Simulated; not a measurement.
**Cs$_{2}$TiBr$_{6}$: density, localisation and related maps**

Input

```
crystal:
  lattice:
    - [0.0, 5.5302697646, 5.5302697646]
    - [5.5302697646, 0.0, 5.5302697646]
    - [5.5302697646, 5.5302697646, 0.0]
  atoms:
    - { symbol: Cs, position: [0.25, 0.25, 0.25] }
    - { symbol: Cs, position: [0.75, 0.75, 0.75] }
    - { symbol: Ti, position: [0.0, 0.0, 0.0] }
    - { symbol: Br, position: [0.7708432099, 0.2291567901, 0.2291567901] }
    - { symbol: Br, position: [0.2291567901, 0.7708432099, 0.2291567901] }
    - { symbol: Br, position: [0.2291567901, 0.7708432099, 0.7708432099] }
    - { symbol: Br, position: [0.7708432099, 0.2291567901, 0.7708432099] }
    - { symbol: Br, position: [0.2291567901, 0.2291567901, 0.7708432099] }
    - { symbol: Br, position: [0.7708432099, 0.7708432099, 0.2291567901] }
basis:
  ecutwfc: 420
kpoints:
  mp_grid: { grid: [4, 4, 4] }
hamiltonian:
  xc: pbe
scf:
  occupations: { method: gaussian, width: 0.02 }
output:
  forces: true
  stress: true
  eigenvalues: true
  write_density: true
  write_potential: true
  elf: true
  volumetric_format: npy
relax:
  adjacent_minimum: "off"
  f_tol: 0.005
  max_steps: 80
  cell: { stress_tol: 0.05 }
```

Run with:

```sh
dft run input.yaml --threads 4 --pin off --max-ram 10240MiB --backend cpu --events-out ev --progress --plain --runs-dir out
```

Below, planes, directions and counts refer to the conventional cell (a = 11.07 Å, b = 11.07 Å, c = 11.07 Å, α = 90.00°, β = 90.00°, γ = 90.00°).

The fields are those of the relaxed geometry.

Space group Fm-3m; a generated structure, not necessarily the stable one; computed without spin polarisation.

Level of theory: DFT PBE, scalar-relativistic, plane waves, PAW.

The density is the valence pseudo-density of a PAW calculation; it isn't the true density close to the nuclei.

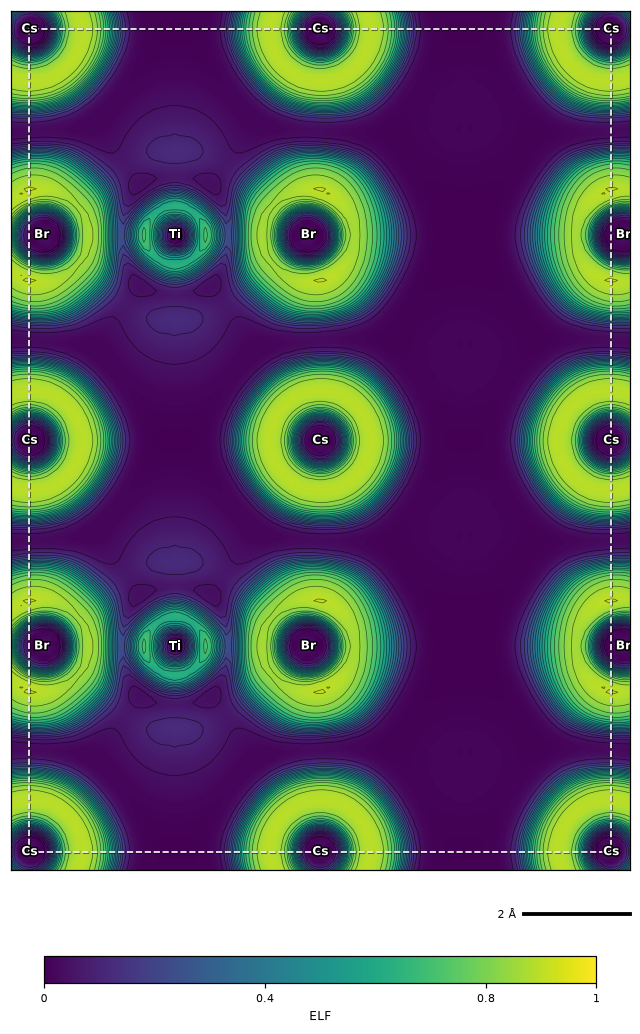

Figure 1. ELF on the (011) plane of the conventional cell.

What do the fields say about this system?

Answer. The section cuts through Cs, Ti and Br sites.
Ti–Br (2.54 Å): the ELF is about 0.55 at the midpoint.
Cs–Br (3.92 Å): the ELF is about 0 at the midpoint (a closed-shell, largely ionic contact).
The features right at Cs and Ti lie inside the PAW spheres, where the map follows smoothed inner orbitals and isn't to be read closely.

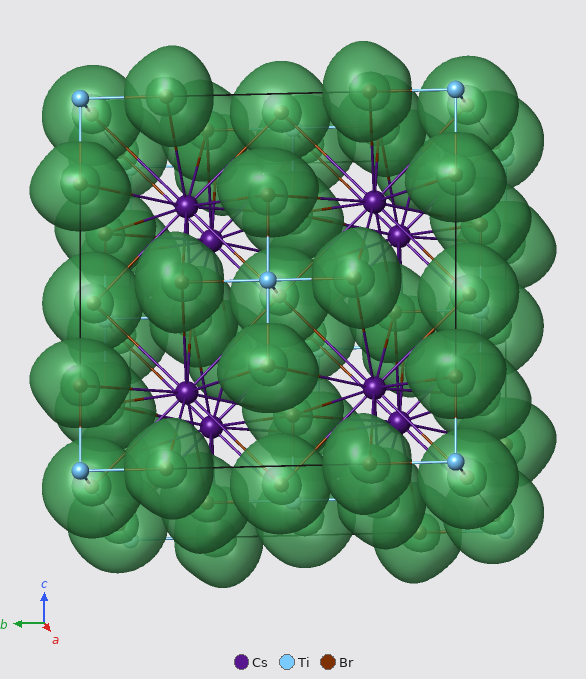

Figure 2. Isosurface of the electron localisation function at 0.65 (green), seen at an oblique angle. Core shells and regions of very low density are left out. Sticks mark near contacts.

Describe the localisation domains.

Answer. The ELF exceeds this value in 24 regions wrapped around Br (the valence shell of each), counted in one cell of 36 atoms. Any copies at cell faces, edges or corners count once.

Metal or insulator at this level of theory?

Answer. It is gapped, with a Kohn–Sham gap of 1.6 eV at the computed k-points (the band edges may lie off the mesh, which would make the gap smaller).

Time and hardware: the PBE cell relaxation behind this (9 atoms in its input) took 6.5 s of wall time on 4 threads of Intel Xeon Platinum 8488C (Sapphire Rapids), with a peak memory of 0.87 GiB. The host was shared with other jobs. The program was a development build.
